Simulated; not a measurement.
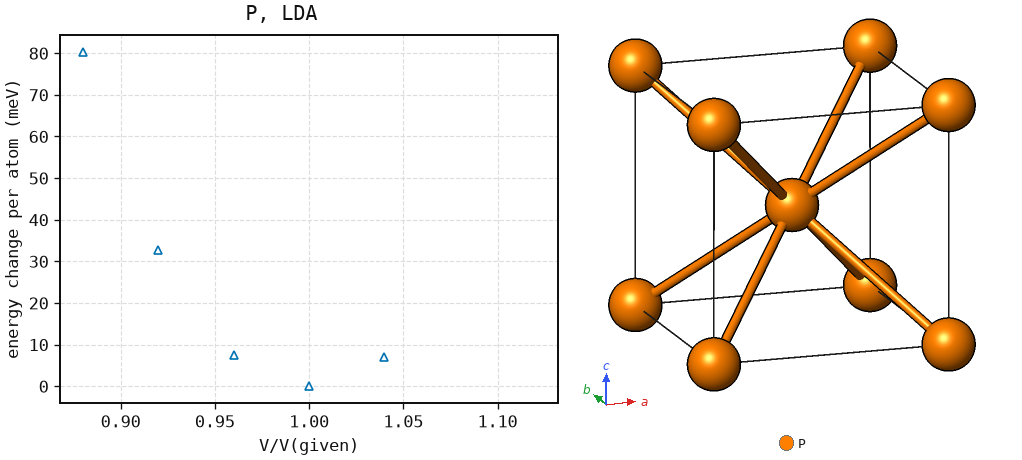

The plot gives the computed energy change per atom against V/V(given) for P, space group Im-3m (No. 229). The conventional cell is drawn beside the plot.

Cell as given: a = 2.604 Å, b = 2.604 Å, c = 2.604 Å, α = 109.47°, β = 109.47°, γ = 109.47°; 1 atom.

Method: plane-wave DFT, scalar-relativistic PAW made under PBE with cores redone for the functional, no dispersion; the given relaxed cell is scaled uniformly, energy at zero smearing counts from the unscaled cell, pressure at the given Fermi-Dirac smearing is positive in compression. Level: LDA, no spin polarisation.

wave cutoff 420 eV; smearing width 0.1 eV; k mesh 16×16×16.

V(given) is 13.59 Å³/atom.

The points at V/V(given) 1.08 and 1.12 are left out of the plot. What values does the calculation give there?

```csv
V/V(given),energy change per atom (meV)
1.08,26.61
1.12,56.58
```

Run times: 7 timed runs behind this took 0.69 to 1.2 s of wall time each (median 1 s), on 2 threads (processor not recorded). The program was a development build.
